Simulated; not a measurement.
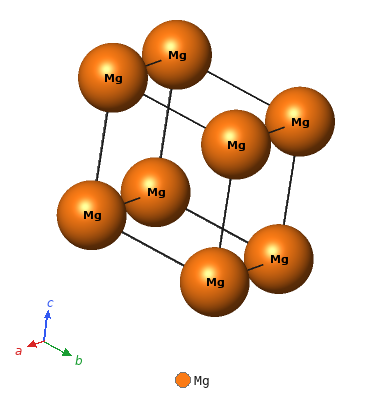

The image is a spheres-only drawing of a crystal, viewed slightly off an axis. Atoms at the boundary of the simulation cell (the box) are drawn once for each face, edge or corner they touch.

The run was set up as follows:
```yaml
crystal:
  lattice:
    - [-1.7899678385, 1.7899678385, 1.7899678385]
    - [1.7899678385, -1.7899678385, 1.7899678385]
    - [1.7899678385, 1.7899678385, -1.7899678385]
  atoms:
    - { symbol: Mg, position: [0.0, 0.0, 0.0] }
basis:
  ecutwfc: 600
  ecutrho_ratio: 5
kpoints:
  mp_grid: { grid: [16, 16, 16] }
hamiltonian:
  xc: pbe
scf:
  occupations: { method: gaussian, width: 0.05 }
output:
  forces: true
  stress: true
  eigenvalues: true
  populations: true
magnetization:
  noncollinear: true
  spin_orbit: true
```

The numbers come from an electronic-structure code, DFT PBE, spin-orbit coupling, plane waves, PAW, using a plane-wave cutoff of 600 eV, a 16×16×16 mesh of k-points, Gaussian smearing of 0.05 eV, no moments seeded, so the run stays non-magnetic, spinor wavefunctions.

> Metal or not?

No gap: in this calculation bands cross the Fermi level.

> Give the pressure and its sign.

The computed pressure is 0.0 GPa, close to zero.

The model was built from a structure type filled with this element by a generator (whether the element takes this form wasn't checked). The cell was then set to another volume. It went into a calculation with the program.

The PBE single point with spin-orbit coupling behind this took 4.3 s of wall time on 4 threads (processor not recorded). The program was a development build.
